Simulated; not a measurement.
## Ga₂O₃: one change and its effect

System: Ga₂O₃ (5 atoms in the cell).
Method of run A: DFT, r2SCAN, plane waves, PAW, no spin polarisation.

The structure was built on a prototype by a generator. The geometry comes from this level: r2SCAN. Text and figures count atoms from 1; the logs count them from 0 in places.

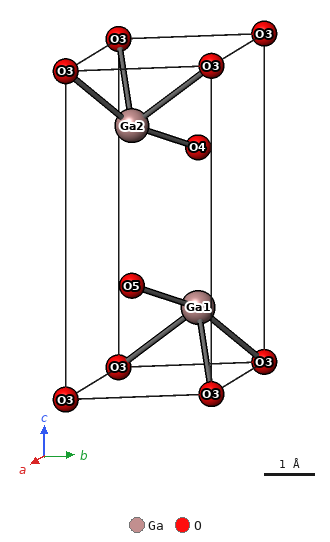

Figure 1. The input geometry (ball-and-stick view of the cell of the calculation, seen slightly off an axis; atoms are numbered from 1 in the order of the input). Near neighbours in the crystal (not all of them lie inside the picture): Ga has 6 O at 1.87 to 2.22 Å; O has 6 Ga at 2.22 Å; O has 3 Ga at 1.87 Å.

## Input, run A
```yaml
crystal:
  lattice:
    - [2.9909461199, 0.0, 0.0]
    - [-1.49547306, 2.5902353212, 0.0]
    - [0.0, 0.0, 6.845786177]
  atoms:
    - { symbol: Ga, position: [0.3333333333, 0.6666666667, 0.2039202283] }
    - { symbol: Ga, position: [0.6666666667, 0.3333333333, 0.7960797717] }
    - { symbol: O, position: [0.0, 0.0, 0.0] }
    - { symbol: O, position: [0.3333333333, 0.6666666667, 0.691597905] }
    - { symbol: O, position: [0.6666666667, 0.3333333333, 0.308402095] }
kpoints:
  mp_grid: { grid: [12, 12, 4] }
  band_path:
    path:
      - [0.0, 0.0, 0.0]
      - [0.5, 0.0, 0.0]
      - [0.3333333333, 0.3333333333, 0.0]
      - [0.0, 0.0, 0.5]
      - [0.5, 0.0, 0.5]
      - [0.3333333333, 0.3333333333, 0.5]
    npoints: 1
hamiltonian:
  xc: r2scan
scf:
  occupations: { method: fixed }
  n_extra_bands: 5
output:
  forces: true
  stress: true
  eigenvalues: true
```

Launched with:
```bash
dft run input.yaml --threads 2 --pin off --max-ram 3686MiB --backend cpu --events-out ev --progress --plain --runs-dir out
```

Hardware: 2 threads of Arm Neoverse V2, 24 GiB of memory available, shared host.

## Output, shortened to warnings, some set-up lines, iterations and results (run A)
```
Basis set: ecut = 500 eV, 1393 PW (Γ), exchange–correlation on 96×96×200 points (64 copies of the dense FFT grid, shifted against one another)
Symmetry: 12 space group operations
k-points: 69 of 576
Initial density: superposition of atomic densities (neutral atoms: chi_scale 0, normalization atom), corrected by the library's trained network
[...]
SCF iter   1: F=—  HF=-9287.945354 eV  |F-HF|=—  |Δ(HF+E_count)|=         —  Δρ=1.50e-2  dr2=9.37e-2  dr2_τ=2.00e-1  ethr=1.77e-3  ⟨swp⟩=5.0  Hψ=6818  notcnv=0  defer=205
SCF iter   2: F=—  HF=-9288.030558 eV  |F-HF|=—  |Δ(HF+E_count)|=   8.52e-2  Δρ=7.41e-3  dr2=2.64e-2  dr2_τ=9.62e-4  ethr=2.13e-4  ⟨swp⟩=2.1  Hψ=4048  notcnv=0  defer=205
SCF iter   3: F=—  HF=-9288.027764 eV  |F-HF|=—  |Δ(HF+E_count)|=   2.79e-3  Δρ=3.45e-3  dr2=3.73e-3  dr2_τ=3.62e-4  ethr=6.00e-5  ⟨swp⟩=3.0  Hψ=3315  notcnv=0  defer=206
SCF iter   4: F=—  HF=-9288.026778 eV  |F-HF|=—  |Δ(HF+E_count)|=   9.86e-4  Δρ=6.89e-4  dr2=2.41e-4  dr2_τ=4.90e-5  ethr=8.48e-6  ⟨swp⟩=2.0  Hψ=3243  notcnv=0  defer=207
SCF iter   5: F=—  HF=-9288.026808 eV  |F-HF|=—  |Δ(HF+E_count)|=   3.04e-5  Δρ=2.90e-4  dr2=3.12e-5  dr2_τ=1.89e-6  ethr=5.47e-7  ⟨swp⟩=2.9  Hψ=3430  notcnv=0  defer=207
SCF iter   6: F=—  HF=-9288.026822 eV  |F-HF|=—  |Δ(HF+E_count)|=   1.40e-5  Δρ=6.28e-5  dr2=1.73e-6  dr2_τ=1.97e-7  ethr=7.09e-8  ⟨swp⟩=2.0  Hψ=3217  notcnv=0  defer=79
SCF iter   7: F=—  HF=-9288.026823 eV  |F-HF|=—  |Δ(HF+E_count)|=   2.98e-7  Δρ=3.57e-5  dr2=5.44e-7  dr2_τ=6.88e-8  ethr=3.92e-9  ⟨swp⟩=2.0  Hψ=3160  notcnv=0  defer=79
SCF iter   8: F=-9288.026823 eV  HF=-9288.026823 eV  |F-HF|=1.09e-9  |Δ(HF+E_count)|=   1.34e-8  Δρ=1.05e-5  dr2=5.36e-8  dr2_τ=2.66e-9  ethr=2.27e-10  ⟨swp⟩=8.5  Hψ=9906  …
SCF 1 converged in 8 iterations: F = -9288.026823 eV  dr2 = 5.36e-8
NSCF: frozen V_eff on 6 k-points
SCF converged after 8 iterations
Free energy (F): -9288.026823 eV
Harris-Foulkes:  -9288.026823 eV  (|F-HF|=1.09e-9)
Internal energy: -9288.026823 eV  (E = F + TS)
E sigma→0 (E₀):  -9288.026823 eV
Fermi energy:    7.494134 eV
--- Per-component energies (eV) ---
  E_band       = -94.059044
  E_kinetic    = 762.078516
  E_local      = -4968.171570  (includes V_loc(G=0)·N_el)
  E_nonlocal   = 1014.328674
  E_hartree    = 2249.651496
  E_xc         = -342.168747
  E_vxc        = -431.904840  (∫ρ·V_xc dr)
  E_paw        = -4508.048573  (= ΣΔE_a)
  E_vpaw       = -995.619366  (= ΣTr[D̂ρ^β])
  E_aug_tail   = 0.003028  (compensation charges beyond the density's cutoff)
  E_vtau       = 25.920832  (kinetic-family band-sum trace: ∫τ·v_τ [+ j·A + Jᵃ·Aᵃ] dr)
  E_ewald      = -3494.297683
  E_core_change = -1.401962  (= ΣΔE_core)
  E_smearing   = -0.000000  (= −TS)
  E_closure    = 0.000000  (closes the sum)
  Σ components = -9288.026823   (vs F -9288.026823, Δ=0.00e0)
--- Forces (eV/Å), atoms counted from 1 ---
  atom   1  Ga     0.00000000    -0.00000000     0.00129183
  atom   2  Ga    -0.00000000     0.00000000    -0.00129183
  atom   3  O      0.00000000     0.00000000     0.00000000
  atom   4  O      0.00000000    -0.00000000     0.00001545
  atom   5  O     -0.00000000     0.00000000    -0.00001545
  max |Σ_I F_I| component: 1.39e-17 eV/Å
--- Stress (GPa, compression-positive) ---
        0.027369      -0.000000       0.000000
       -0.000000       0.027369       0.000000
        0.000000       0.000000      -0.001990
  P = ⅓ Tr σ = 0.0176 GPa (0.176 kbar)
```

Run B used a changed input.

## The two runs side by side

| quantity | run A | run B |
| --- | --- | --- |
| outcome | converged | converged |
| free energy per atom (eV) | −1857.6054 | −1853.8459 |
| gap on the mesh (eV) | 3.12 | 2.51 |
| pressure (GPa) | 0.02 | 8.27 |
| largest force (eV/Å) | 0.001 | 0.461 |
| SCF iterations | 8 | 8 |
| irreducible k-points | 69 | 69 |
| plane waves at Γ | 1393 | 1031 |
| wall time (shared host) | 6.6 s | 3.2 s |

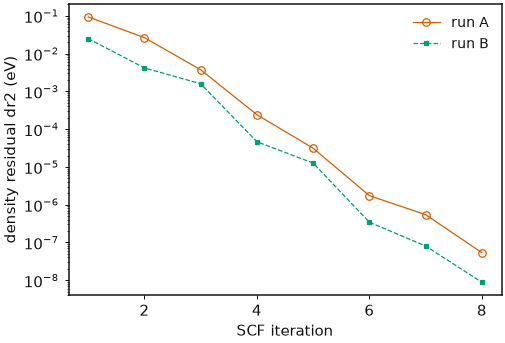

Figure 2. Convergence of the two runs: density residual dr2 against the SCF iteration. Run A takes 8 iterations in all, and run B takes 8.

What was changed in the input?

The change (lines with − go, lines with + come):
```diff
-  xc: r2scan
+  xc: pbe
```

The total energies belong to different methods, so their difference says nothing on which is more stable or more accurate. The gap on the mesh goes from 3.12 to 2.51 eV. The pressure goes from 0.02 to 8.27 GPa. The largest force goes from 0.001 to 0.461 eV/Å. The functional changes from r2SCAN to PBE. The number of SCF iterations is the same. The default cutoff goes from 500 to 420 eV with the change. The plane waves at Γ go from 1393 to 1031. On the same kind of shared host run B took about 0.48 times as long.

## Output, shortened to warnings, some set-up lines, iterations and results (run B)
```
Basis set: ecut = 420 eV, 1031 PW (Γ), exchange–correlation on 40×40×96 points (8 copies of the dense FFT grid, shifted against one another)
Symmetry: 12 space group operations
k-points: 69 of 576
Initial density: superposition of atomic densities (neutral atoms: chi_scale 0, normalization atom), corrected by the library's trained network
[...]
SCF iter   1: F=—  HF=-9269.236077 eV  |F-HF|=—  |Δ(HF+E_count)|=         —  Δρ=4.19e-3  dr2=2.49e-2  ethr=1.77e-3  ⟨swp⟩=5.0  Hψ=6716  notcnv=0  defer=206
SCF iter   2: F=—  HF=-9269.231029 eV  |F-HF|=—  |Δ(HF+E_count)|=   5.05e-3  Δρ=2.56e-3  dr2=4.17e-3  ethr=5.66e-5  ⟨swp⟩=2.1  Hψ=3121  notcnv=0  defer=207
SCF iter   3: F=—  HF=-9269.230053 eV  |F-HF|=—  |Δ(HF+E_count)|=   9.75e-4  Δρ=8.67e-4  dr2=1.59e-3  ethr=9.48e-6  ⟨swp⟩=2.0  Hψ=2545  notcnv=0  defer=207
SCF iter   4: F=—  HF=-9269.229626 eV  |F-HF|=—  |Δ(HF+E_count)|=   4.27e-4  Δρ=3.64e-4  dr2=4.63e-5  ethr=3.62e-6  ⟨swp⟩=3.0  Hψ=3310  notcnv=0  defer=207
SCF iter   5: F=—  HF=-9269.229596 eV  |F-HF|=—  |Δ(HF+E_count)|=   3.05e-5  Δρ=1.78e-4  dr2=1.26e-5  ethr=1.05e-7  ⟨swp⟩=2.0  Hψ=3186  notcnv=0  defer=136
SCF iter   6: F=—  HF=-9269.229594 eV  |F-HF|=—  |Δ(HF+E_count)|=   2.21e-6  Δρ=2.86e-5  dr2=3.43e-7  ethr=2.86e-8  ⟨swp⟩=2.0  Hψ=2487  notcnv=0  defer=134
SCF iter   7: F=—  HF=-9269.229594 eV  |F-HF|=—  |Δ(HF+E_count)|=   4.83e-7  Δρ=1.56e-5  dr2=8.02e-8  ethr=2.27e-10  ⟨swp⟩=10.6  Hψ=10271  notcnv=0
SCF iter   8: F=-9269.229594 eV  HF=-9269.229594 eV  |F-HF|=1.21e-8  |Δ(HF+E_count)|=   6.49e-8  Δρ=4.34e-6  dr2=8.83e-9  ethr=1.82e-10  ⟨swp⟩=5.0  Hψ=7223  notcnv=0
SCF 1 converged in 8 iterations: F = -9269.229594 eV  dr2 = 8.83e-9
NSCF: frozen V_eff on 6 k-points
SCF converged after 8 iterations
Free energy (F): -9269.229594 eV
Harris-Foulkes:  -9269.229594 eV  (|F-HF|=1.21e-8)
Internal energy: -9269.229594 eV  (E = F + TS)
E sigma→0 (E₀):  -9269.229594 eV
Fermi energy:    7.923529 eV
--- Per-component energies (eV) ---
  E_band       = -62.253657
  E_kinetic    = 760.613159
  E_local      = -4960.482348  (includes V_loc(G=0)·N_el)
  E_nonlocal   = 1010.304922
  E_hartree    = 2242.168038
  E_xc         = -356.874530
  E_vxc        = -395.936530  (∫ρ·V_xc dr)
  E_paw        = -4470.668404  (= ΣΔE_a)
  E_vpaw       = -961.097113  (= ΣTr[D̂ρ^β])
  E_aug_tail   = 0.007253  (compensation charges beyond the density's cutoff)
  E_ewald      = -3494.297683
  E_smearing   = -0.000000  (= −TS)
  E_closure    = 0.000000  (closes the sum)
  Σ components = -9269.229594   (vs F -9269.229594, Δ=0.00e0)
--- Forces (eV/Å), atoms counted from 1 ---
  atom   1  Ga     0.00000000    -0.00000000    -0.20138352
  atom   2  Ga    -0.00000000     0.00000000     0.20138352
  atom   3  O      0.00000000     0.00000000     0.00000000
  atom   4  O      0.00000000    -0.00000000    -0.46124893
  atom   5  O     -0.00000000     0.00000000     0.46124893
  max |Σ_I F_I| component: 5.55e-17 eV/Å
--- Stress (GPa, compression-positive) ---
        9.140460      -0.000000       0.000000
       -0.000000       9.140460       0.000000
        0.000000       0.000000       6.526289
  P = ⅓ Tr σ = 8.2691 GPa (82.691 kbar)
```

For run B: The cell is under a pressure of 8.3 GPa at this level, so it is not at its equilibrium volume.
